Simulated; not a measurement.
Structure (in its standard cell), the input geometry of an electronic-structure calculation (not necessarily at equilibrium); the starting structure was generated, so it need not be a known form of this composition:

```
Ti
1.0
     2.63169    0.00000    0.00000
     0.00000    2.63169    0.00000
     0.00000    0.00000    2.63169
Ti
1
Direct
  0.00000 0.00000 0.00000
```

Predict the [110] zone-axis pattern (80 kV, kinematic, B = 1 Å²).

The spots form a rectangular net whose two shortest vectors correspond to d = 2.63 Å and 1.86 Å, 90.0° apart. They are 0 0 1 and 1 -1 0. The pattern has symmetry 2mm. No reflection of this zone is absent.

Strongest reflections with d > 0.80 Å, one of each family (|F|² from tabulated Gaussian fits of the electron scattering factors, times a small damping for the curvature of the Ewald sphere):

```json
{"hkl": "0 0 1", "d (Å)": "2.632", "I (strongest = 100)": "100"}
{"hkl": "1 -1 0", "d (Å)": "1.861", "I (strongest = 100)": "46"}
{"hkl": "1 -1 1", "d (Å)": "1.519", "I (strongest = 100)": "27"}
{"hkl": "0 0 2", "d (Å)": "1.316", "I (strongest = 100)": "18"}
{"hkl": "1 -1 2", "d (Å)": "1.074", "I (strongest = 100)": "9"}
{"hkl": "2 -2 0", "d (Å)": "0.930", "I (strongest = 100)": "5"}
```

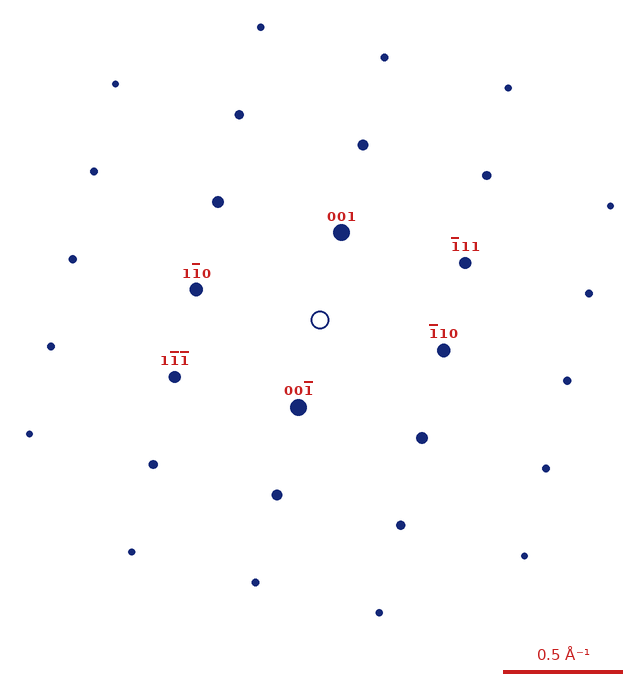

Calculated pattern, seen from the source side with [110] pointing towards the source.

A run of the calculation behind this took 28 s on 2 threads of Intel Xeon Platinum 8488C (Sapphire Rapids), with a peak memory of 0.63 GiB. Command: `dft run input.yaml --threads 2 --pin off --max-ram 6144MiB --backend cpu --events-out ev --progress --plain --runs-dir out`. The host was shared with other jobs. The program was a development build.
